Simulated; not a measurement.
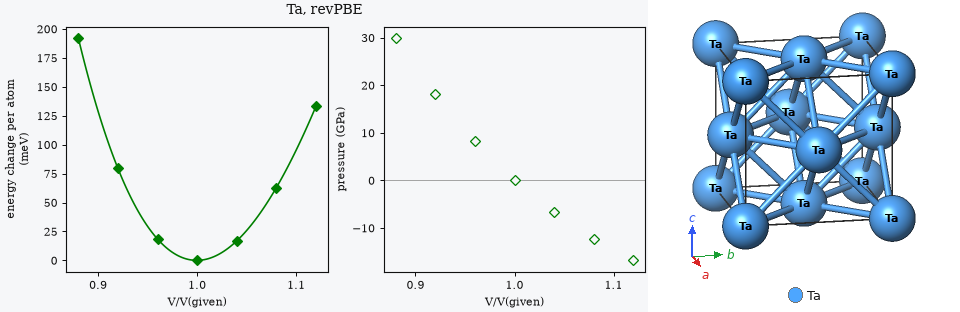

Plotted: energy change per atom and pressure against V/V(given) for Ta, space group Fm-3m (No. 225). The conventional cell is drawn beside the plot.

Cell as given: a = 2.999 Å, b = 2.999 Å, c = 2.999 Å, α = 60.00°, β = 60.00°, γ = 60.00°; 1 atom.

Calculation: plane-wave DFT, scalar-relativistic PAW made under PBE with cores redone for the functional, no dispersion; the given relaxed cell is scaled uniformly, energy at zero smearing counts from the unscaled cell, pressure at the given Fermi-Dirac smearing is positive in compression. Level: revPBE, no spin polarisation.

- wave cutoff: 420 eV
- smearing width: 0.1 eV
- k mesh: 14×14×14

V(given) is 19.06 Å³/atom.

> Give the fitted equation-of-state parameters.

A third-order Birch–Murnaghan fit gives V0 = 19.06 Å³/atom, B0 = 185 GPa and B′ = 3.7.

> How does the pressure vary with V/V(given)?

It falls from 29.97 GPa at V/V(given) 0.88 to −16.81 GPa at 1.12, and changes sign near 1.00.

Timing: 7 timed runs behind this (revPBE equation of state) needed 0.73 to 1.3 s of wall time each (median 0.91 s), on 2 threads of Arm Neoverse V2. The hosts were shared, so the times are rough. The program was a development build.
